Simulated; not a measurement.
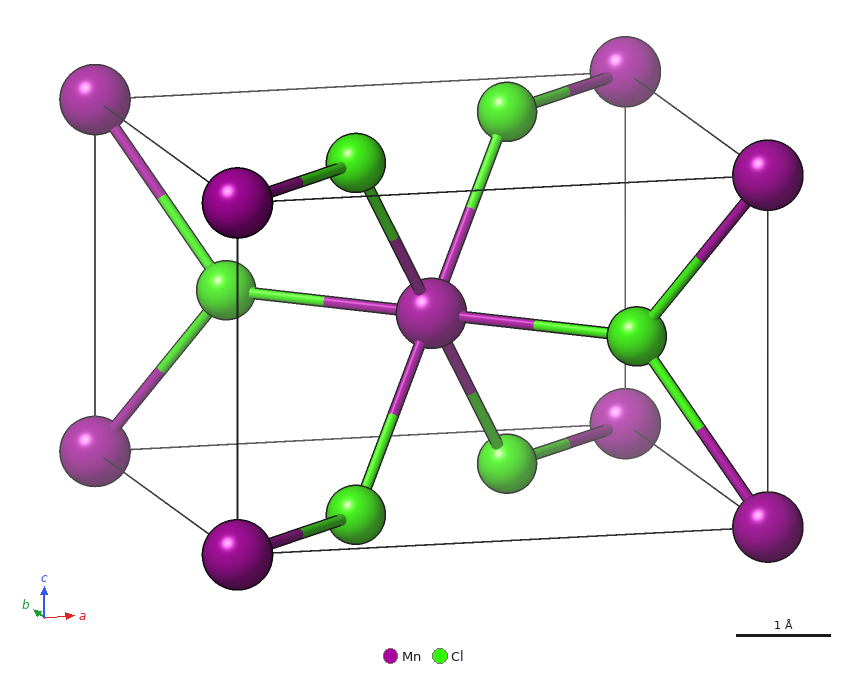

Ball-and-stick representation of a periodic structure, projected slightly off an axis. The parallelepiped is the conventional unit cell. Cell: a = 5.86 Å, b = 5.86 Å, c = 3.83 Å, α = 90.00°, β = 90.00°, γ = 90.00°.

Where the cell comes from: a generated cell, made by putting these elements into a known structure type (the compound may or may not exist in this form). No relaxation was applied. It was the input of a calculation with the program.

### Explain the picture.

Its composition is MnCl₂. It takes space group P4_2/mnm (No. 136) on a primitive tetragonal lattice. The arrangement is known as rutile. With Z = 2, the cell contains 2 Mn, 4 Cl. About every Mn there are six Cl in a distorted octahedral arrangement at about 2.5 Å. Each Cl is bonded to three Mn at about 2.5 Å. The bonds build a three-dimensional framework.

Computational set-up: DFT, PAW plane waves, HSE06, plane-wave cutoff 420 eV, k-grid 2×2×3, Fermi-Dirac smearing of 0.021 eV, collinear spins.

### Which atoms carry magnetic moments in this run, and how do they order?

The state reached is antiferromagnetic. Sizes: Mn 4.5 μB; net moment 0.0 μB in the run's cell of 6 atoms.

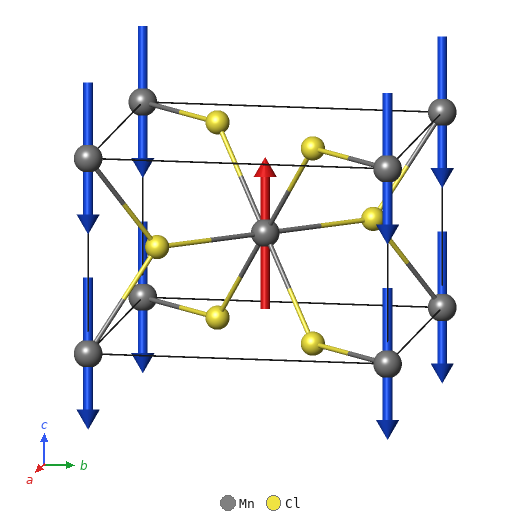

Site moments above 0.25 μB as arrows, small induced ones on non-metal atoms left out (red along the largest or up, blue against, purple across). The run's cell of 6 atoms is drawn.

### Does it come out as a metal, or with a gap?

An insulator at this level, with a gap of 4.77 eV on the k-mesh.

### Give the Bader charge of each element.

Mn +1.46 e; Cl -0.73 e.

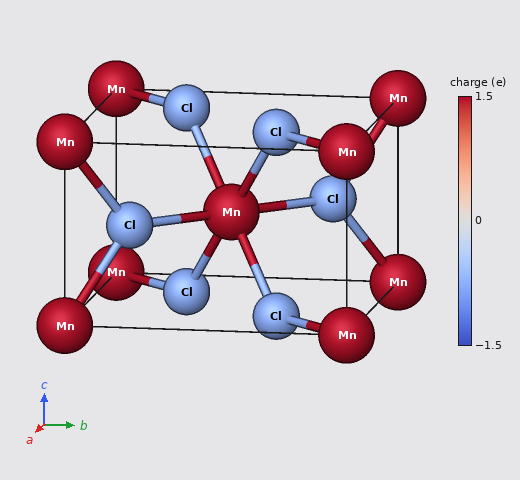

The atoms coloured by those charges. The run's cell of 6 atoms is drawn.

### Has the structure come to rest?

No. The largest force is 0.17 eV/Å, on Cl. The pressure is 2.3 GPa, so the cell would expand.

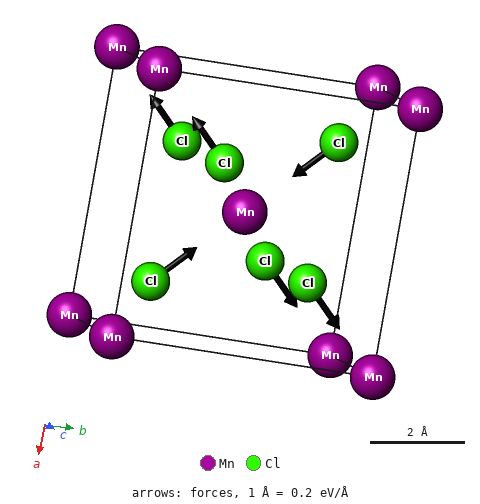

The forces as arrows. The run's cell of 6 atoms is drawn.

The run behind this (6 atoms in its input) took 3 min of wall time on 2 threads (processor not recorded). The program was a development build.
